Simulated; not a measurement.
# Run report: KLuS2, band-structure calculation

KLuS2 (R-3m, 4 atoms in the cell), computed with DFT PBE, scalar-relativistic, plane waves, PAW, no spin polarisation.

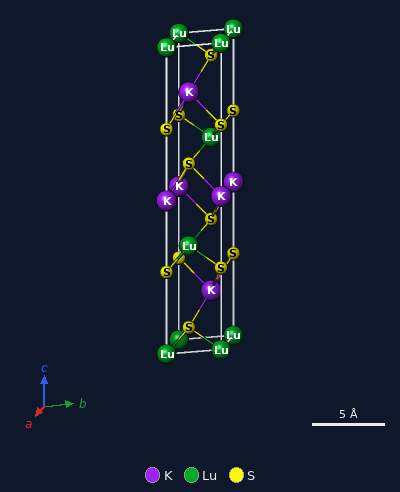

*The structure (ball-and-stick view of the cell 3 times as large as that of the calculation, set on its symmetry axes, seen slightly off an axis).*

Near neighbours in the crystal (not all of them lie inside the picture): K has 6 S at 3.19 Å; Lu has 6 S at 2.72 Å; S has 3 K at 3.19 Å and 3 Lu at 2.72 Å.

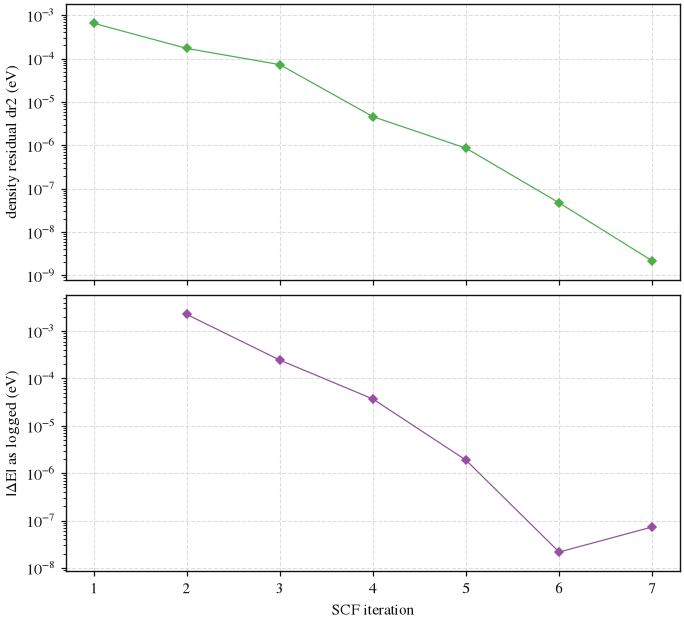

*Convergence of the self-consistent field: density residual dr2 and size of the energy change against the SCF iteration.*

The residual falls at every step.

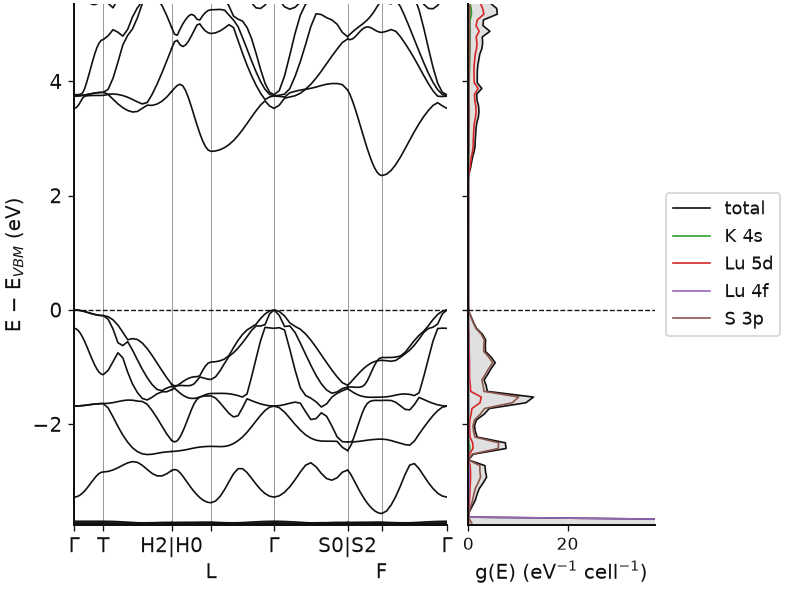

*Band structure along Γ–T–H2|H0–L–Γ–S0|S2–F–Γ and density of states (projected on Löwdin-orthogonalised atomic shells), with energies from the valence-band top.*

There is a gap of 2.35 eV on this path, indirect, from Γ to F.

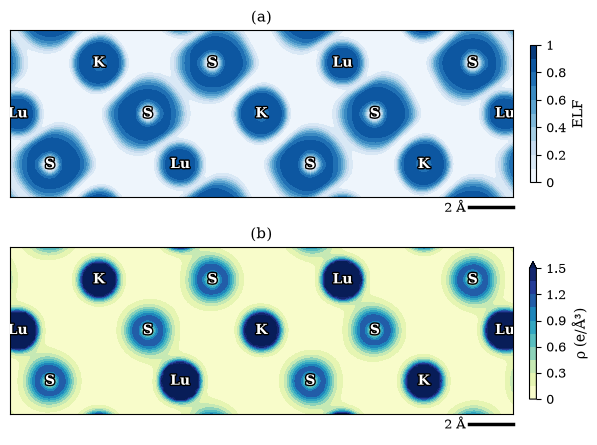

*(a) electron localisation function; (b) valence electron density on the (110) plane of the conventional cell.*

Lu–S (2.72 Å): the density is about 0.31 e/Å³ at the midpoint; the ELF is about 0.30 at the midpoint. K–S (3.19 Å): ρ at the midpoint is about 0.1 e/Å³; the ELF peaks at about 0.85 in the valence shell of S, 0.9 Å from its nucleus, and drops to about 0.05 between the two atoms, which marks a closed-shell, largely ionic contact. Away from the nuclei the density in this plane falls to 0.009 e/Å³ at its lowest. The strong features right at K and Lu lie inside the PAW spheres (semicore, d or f shells) and say nothing about bonding. In a PAW calculation such maps are meaningful between the atoms, not at the nuclei.

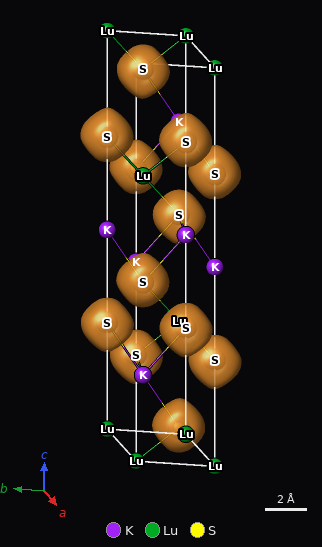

*Isosurface of the ELF at 0.7 (orange), seen at an oblique angle. Only the valence region is drawn (cores and ρ < 0.01 e/Å³ removed). Sticks mark near contacts. The outline is the cell set on symmetry axes.*

Values along some short contacts: Lu–S (2.72 Å): the ELF is about 0.30 at the midpoint. K–S (3.19 Å): the ELF peaks at about 0.85 in the valence shell of S, 0.9 Å from its nucleus, and drops to about 0.05 between the two atoms (a largely ionic contact).

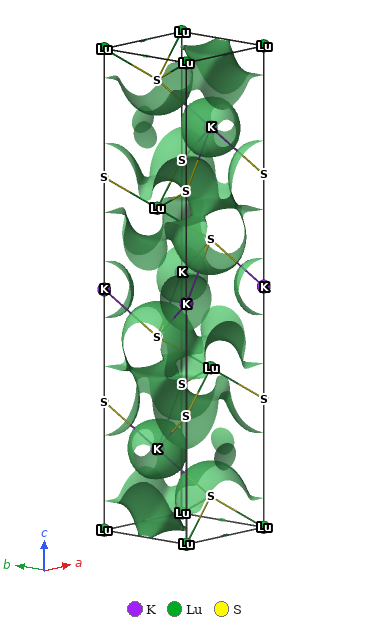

*Isosurface of the valence pseudo-density at 0.1 e/Å³ (green), seen at an oblique angle. Sticks mark near contacts. The outline is the cell set on symmetry axes.*

At this value the density is joined into sheets; it holds about 95 % of the electrons treated as valence (semicore included). It is pinched off along the K–S (3.19 Å) contacts. On the grid the lowest density along these lines, outside the cores, is 0.31 e/Å³ (Lu–S, 2.72 Å) and 0.09 e/Å³ (K–S, 3.19 Å).

The input and output of the run follow.

Input file
```yaml
crystal:
  lattice:
    - [1.9868996289, 1.1471370356, 7.3498256972]
    - [-1.9868996289, 1.1471370356, 7.3498256972]
    - [0.0, -2.2942740712, 7.3498256972]
  atoms:
    - { symbol: K, position: [0.5, 0.5, 0.5] }
    - { symbol: Lu, position: [0.0, 0.0, 0.0] }
    - { symbol: S, position: [0.2671107166, 0.2671107166, 0.2671107166] }
    - { symbol: S, position: [0.7328892834, 0.7328892834, 0.7328892834] }
basis:
  ecutwfc: 420
  ecutrho_ratio: 4
kpoints:
  mp_grid: { grid: [10, 10, 10] }
  band_path:
    path:
      - [[0.0, 0.0, 0.0], [0.5, 0.5, 0.5], [0.81709336, 0.18290664, 0.5]]
      - [[0.5, -0.18290664, 0.18290664], [0.5, 0.0, 0.0], [0.0, 0.0, 0.0], [0.34145332, -0.34145332, 0.0]]
      - [[0.65854668, 0.0, 0.34145332], [0.5, 0.0, 0.5], [0.0, 0.0, 0.0]]
    npoints: 14
hamiltonian:
  xc: pbe
scf:
  occupations: { method: gaussian, width: 0.05 }
  n_extra_bands: 17
output:
  forces: true
  stress: true
  eigenvalues: true
  populations: true
  hubbard: { sites: [{ species: Lu, l: f }] }
  dos: { projected: true, de: 0.02, nscf_kmesh: { grid: [15, 15, 15] } }
  bader: true
  write_density: true
  write_potential: true
  elf: true
  volumetric_format: npy
```

Command:
```bash
dft run input.yaml --threads 2 --pin off --max-ram 2662MiB --backend cpu --events-out ev --progress --plain --runs-dir out
```

What the program printed
```
basis.fft_grid_basis auto: the FFT boxes are laid along the combinations [[1, -1, 0], [0, 1, 0], [0, -1, 1]] of the cell's own vectors, 3.974, 7.700 and 3.974 Å long. The dense box has 27×54×27 points. Along the cell's own vectors, as sized, it would have 54×54×54, 4.00 times as many. Of the 12 symmetry operations that the crystal satisfies within crystal.symmetry.tolerance (time reversal apart; of a slab, those that keep its plane) the dense box along the cell's own vectors carries 12, and the one as laid loses 8 of those. basis.fft_grid_basis: typed keeps the cell's own vectors: state it where this run's energies or levels are differenced outside the engine with another run's, or held beside a run that keeps those vectors. Those combinations have planes normal to reciprocal vector 3, as the cell's own vectors have. Each planar average written beside output.write_density, output.write_potential has a row for each plane of the box: 27. The volumetric files lie along those combinations, not along the cell's own vectors: a cube or XSF file states them, and fields.json those of NumPy files.
Lu: projections on atomic orbitals take those of the free atom [Kr 4d10] 4f14 5s2 5p6 5d1 6s2, of charge +0.00 (hamiltonian.pseudopotentials.projection_atoms); the dataset's partial waves leave at most 5.1e-5 of an orbital's norm unspanned inside its sphere
scf.n_extra_bands = 17 over 23 filled bands (N_el = 46.0): the run solves 40 bands
Engine: dft, aarch64-unknown-linux-gnu
Pseudopotentials: kind: paw
Pseudopotential: K, paw, valence charge 9, recommended cutoff 420 eV (normal), K.paw
Pseudopotential: Lu, paw, valence charge 25, recommended cutoff 420 eV (normal), Lu.paw
Pseudopotential: S, paw, valence charge 6, recommended cutoff 420 eV (normal), S.paw
Functional definition: PBE
  parameter kappa = 0.804
  parameter beta = 0.06672455060314922
  exchange = pbe_x(kappa = kappa, mu = beta*pi^2/3)
  correlation = pbe_c(beta = beta)
Crystal: 4 atoms, lattice volume = 100.512 Å³
Basis set: ecut = 420 eV, 1987 PW (Γ), FFT grids on a1−a2, a2, −a2+a3, exchange–correlation on 54×108×54 points (8 copies of the dense FFT grid, shifted against one another)
Bands: 40, of which v1, the nominal top of the filled ones, is band 23 counted from 1 (22 counted from 0)
Symmetry: 12 space group operations
Space group: R-3m (ITA 166), of the structure as read, at distance tolerance 4.6e-5 Å
k-points: 116 of 1000
Non-local potential: K, projectors of the file, l = 0: 3, l = 1: 2, l = 2: 2
Non-local potential: Lu, projectors of the file, l = 0: 3, l = 1: 2, l = 2: 2, l = 3: 3
Non-local potential: S, projectors of the file, l = 0: 2, l = 1: 2, l = 2: 2
PAW form: soft (Blöchl's): semilocal exchange-correlation on the pseudo side does not see the compensation charge
PAW one-centre angular grid: K, 110 points (default); XC on 64 Gauss nodes
PAW one-centre angular grid: Lu, 590 points (default); XC on 64 Gauss nodes
PAW one-centre angular grid: S, 110 points (default); XC on 64 Gauss nodes
Initial density: superposition of atomic densities (neutral atoms: chi_scale 0, normalization atom), corrected by the library's trained network
Initial wavefunctions: pseudopotential atomic-orbital guess
Functional: x = pbe(κ = 0.804, μ = 0.2195149727645171), c = pbe(β = 0.06672455060314922)
SCF iter   1: F=—  HF=-18081.770847 eV  |F-HF|=—  |Δ(HF+E_count)|=         —  Δρ=7.14e-4  dr2=6.50e-4  ethr=1.77e-3  ⟨swp⟩=7.0  Hψ=25325  notcnv=0  defer=531
preconditioner: auto → Resta (q_TF=auto, 2.395 Å⁻¹)  ε∞=3.8  [insulator: Δε(μ)=2.339 eV  Ē_g=13.206 eV  σ=0.050 eV  W_gap=1.00  n_scr=28 (ndim 8)  ℏωp=22.2 eV  f_vac=0.067  D(μ)=0.00/eV (n_scr^D=0)  ε∞_Penn≈3.8]
SCF iter   2: F=—  HF=-18081.768593 eV  |F-HF|=—  |Δ(HF+E_count)|=   2.25e-3  Δρ=4.91e-4  dr2=1.71e-4  ethr=1.41e-6  ⟨swp⟩=3.1  Hψ=11585  notcnv=0  defer=871
SCF iter   3: F=—  HF=-18081.768349 eV  |F-HF|=—  |Δ(HF+E_count)|=   2.44e-4  Δρ=2.52e-4  dr2=7.23e-5  ethr=3.73e-7  ⟨swp⟩=3.0  Hψ=6836  notcnv=0  defer=871
SCF iter   4: F=—  HF=-18081.768385 eV  |F-HF|=—  |Δ(HF+E_count)|=   3.68e-5  Δρ=7.71e-5  dr2=4.57e-6  ethr=1.57e-7  ⟨swp⟩=2.0  Hψ=6140  notcnv=0  defer=871
SCF iter   5: F=—  HF=-18081.768384 eV  |F-HF|=—  |Δ(HF+E_count)|=   1.88e-6  Δρ=3.30e-5  dr2=8.55e-7  ethr=9.93e-9  ⟨swp⟩=3.2  Hψ=7637  notcnv=0  defer=871
SCF iter   6: F=—  HF=-18081.768384 eV  |F-HF|=—  |Δ(HF+E_count)|=   2.16e-8  Δρ=1.03e-5  dr2=4.71e-8  ethr=2.17e-10  ⟨swp⟩=16.4  Hψ=48502  notcnv=0
SCF iter   7: F=-18081.768384 eV  HF=-18081.768384 eV  |F-HF|=2.67e-9  |Δ(HF+E_count)|=   7.32e-8  Δρ=1.32e-6  dr2=2.16e-9  ethr=1.02e-10  ⟨swp⟩=11.4  Hψ=35516  notcnv=0
SCF 1 converged in 7 iterations: F = -18081.768384 eV  dr2 = 2.16e-9
  greatest PAW one-centre occupation: 0.998 electrons in one spin orbital (limit 2), on the Lu atom at site 1 (counted from 0), in its partial waves of l = 0
NSCF: frozen V_eff on 101 k-points
NSCF: frozen V_eff on 344 k-points
SCF converged after 7 iterations
Free energy (F): -18081.768384 eV
Harris-Foulkes:  -18081.768384 eV  (|F-HF|=2.67e-9)
Internal energy: -18081.768384 eV  (E = F + TS)
E sigma→0 (E₀):  -18081.768384 eV
Fermi energy:    7.997768 eV
--- Per-component energies (eV) ---
  E_band       = -201.171869
  E_kinetic    = 887.528633
  E_local      = -9622.294655  (includes V_loc(G=0)·N_el)
  E_nonlocal   = 645.005422
  E_hartree    = 4087.032271
  E_xc         = -549.940247
  E_vxc        = -601.119747  (∫ρ·V_xc dr)
  E_paw        = -9355.919528  (= ΣΔE_a)
  E_vpaw       = 315.644905  (= ΣTr[D̂ρ^β])
  E_aug_tail   = 0.000032  (compensation charges beyond the density's cutoff)
  E_ewald      = -4173.180311
  E_smearing   = -0.000000  (= −TS)
  E_closure    = 0.000000  (closes the sum)
  Σ components = -18081.768384   (vs F -18081.768384, Δ=0.00e0)
--- Forces (eV/Å), atoms counted from 1 ---
  atom   1  K      0.00000000     0.00000000    -0.00000000
  atom   2  Lu     0.00000000     0.00000000    -0.00000000
  atom   3  S      0.00000000     0.00000000     0.00121959
  atom   4  S      0.00000000    -0.00000000    -0.00121959
  max |Σ_I F_I| component: 1.16e-18 eV/Å
--- Stress (GPa, compression-positive) ---
       -0.021523       0.000000      -0.000000
        0.000000      -0.021523       0.000000
       -0.000000       0.000000      -0.010542
  P = ⅓ Tr σ = -0.0179 GPa (-0.179 kbar)
--- Band table (eV; the first three rows and the last of 116) ---
  k-point 0: bands = ["-48.1933", "-22.3184", "-18.9292", "-18.8226", "-18.8226", "-5.9827", "-5.7459", "-5.7459", "-4.8925", "-3.7345", "3.0395", "3.0395", "3.0542", "3.0760", "3.0941", "3.0941", "3.1248", "3.5479", "5.1408", "5.1408", "6.5008", "6.8226", "6.8226", "10.3486", "10.5648", "10.5648", "10.5875", "12.3765", "12.5773", "12.5773", "13.6408", "14.8389", "14.8389", "15.9539", "15.9539", "16.6663", "16.6663", "16.8192", "17.3473", "19.7249"]
  k-point 1: bands = ["-48.1931", "-22.3160", "-18.9268", "-18.8343", "-18.8252", "-5.9666", "-5.7892", "-5.7521", "-4.8004", "-3.7617", "3.0378", "3.0426", "3.0576", "3.0770", "3.0855", "3.0937", "3.1198", "3.6659", "4.9963", "5.1746", "6.3415", "6.5393", "6.6891", "10.4249", "10.5887", "10.7881", "10.9800", "12.1048", "12.6209", "13.2438", "13.6016", "14.6861", "14.8150", "15.4421", "16.2112", "16.4547", "16.7108", "17.3353", "17.4529", "19.8248"]
  k-point 2: bands = ["-48.1924", "-22.3096", "-18.9206", "-18.8645", "-18.8318", "-5.9236", "-5.8852", "-5.7683", "-4.5745", "-3.8257", "3.0353", "3.0505", "3.0633", "3.0757", "3.0806", "3.0930", "3.1080", "3.9392", "4.7187", "5.2551", "5.4678", "6.3975", "6.4959", "10.1295", "11.0276", "11.3042", "11.6976", "12.2927", "12.7961", "13.0693", "14.1987", "14.7579", "14.8930", "15.0057", "16.0766", "16.3737", "17.4130", "17.4809", "18.3242", "19.5161"]
  k-point 115: bands = ["-48.1933", "-22.3184", "-18.9290", "-18.8226", "-18.8226", "-6.0732", "-5.7459", "-5.7459", "-4.5445", "-4.0245", "3.0348", "3.0388", "3.0388", "3.0758", "3.0940", "3.0940", "3.1248", "3.9880", "5.1839", "5.1839", "5.6893", "6.7236", "6.7236", "10.5763", "10.6301", "10.6301", "11.5536", "12.2590", "12.9684", "13.2023", "13.2023", "14.2221", "14.2221", "14.8028", "14.8028", "17.1267", "18.2931", "18.2931", "18.3784", "19.3677"]
--- Löwdin populations: 4 sites ---
  site symbol       q [e]
     0      K      8.2589
     1     Lu     24.3696
     2      S      6.6192
     3      S      6.6192
  spilling = 0.002892 (of n_electrons = 46.000000)
--- Bader charges: 4 sites ---
  site symbol  charge [e]  shift [e]
     0      K      0.7902     0.0000
     1     Lu      1.9283     0.0003
     2      S     -1.3592     0.0001
     3      S     -1.3592     0.0001
  estimated error of the sums over rays = 4.1e-4 e
--- Occupation matrices: 1 shell (Löwdin-built; ε = 2.00e-2, provisional) ---
  Lu1 f_4F: site group D3d (-3m)
  Lu1 f_4F -      Tr n = 6.9971  λ = 0.999 0.999 0.999 1.000 1.000 1.000 1.000  [7× z3 0.14 (T1u 0.43) Eu(0.57)]
  Tr n, λ and their labels are of the run-group-symmetrised matrices; stabiliser: 24 of 24 elements of G0×{1,Θ} (closed), max defect 7.9e-15 at τ = 4.2e-3
```

File bader_charges.tsv
```
# site	symbol	x_ang	y_ang	z_ang	partial_charge_e	electrons	volume_ang3	relative_density_drop	shared_charge_e	partial_wave_shift_e
# quadrature_error_electrons = 4.1e-4
0	K	0.0000	0.0000	11.0247	0.79019	18.20981	21.25	-	0.79019	0.00000
1	Lu	0.0000	0.0000	0.0000	1.92826	69.07174	14.49	-	1.92826	0.00028
2	S	0.0000	0.0000	5.8897	-1.35922	17.35922	32.39	-	-1.35922	0.00014
3	S	0.0000	0.0000	16.1598	-1.35922	17.35922	32.39	-	-1.35922	0.00014
```

File populations.tsv
```
# site	symbol	l	j	q
# orbitals = lowdin
# n_electrons = 46.000000
# spilling = 0.002892
# projection_atom_Lu: [Kr 4d10] 4f14 5s2 5p6 5d1 6s2
0	K	0_3S	-	1.984934
0	K	0_4S	-	0.288297
0	K	1_3P	-	5.985672
1	Lu	0_5S	-	1.988472
1	Lu	0_6S	-	0.497232
1	Lu	1_5P	-	5.994477
1	Lu	2_5D	-	1.895201
1	Lu	3_4F	-	13.994234
2	S	0_3S	-	1.689479
2	S	1_3P	-	4.929755
3	S	0_3S	-	1.689479
3	S	1_3P	-	4.929755
```

Summary

- outcome: converged
- space group (tolerance 0.01 Å): R-3m (166)
- electrons treated: 46
- free energy: −18081.7684 eV
- Fermi energy: 7.998 eV
- gap on the k-point mesh: 2.35 eV
- gap on the band path: 2.35 eV
- pressure: −0.02 GPa
- largest force (length of the vector): 0.001 eV/Å
- hardware: 2 threads of Arm Neoverse V1, 24 GiB of memory available, shared host
- wall time: 65 s (CPU time 2.1 min)
- peak memory: 0.96 GiB
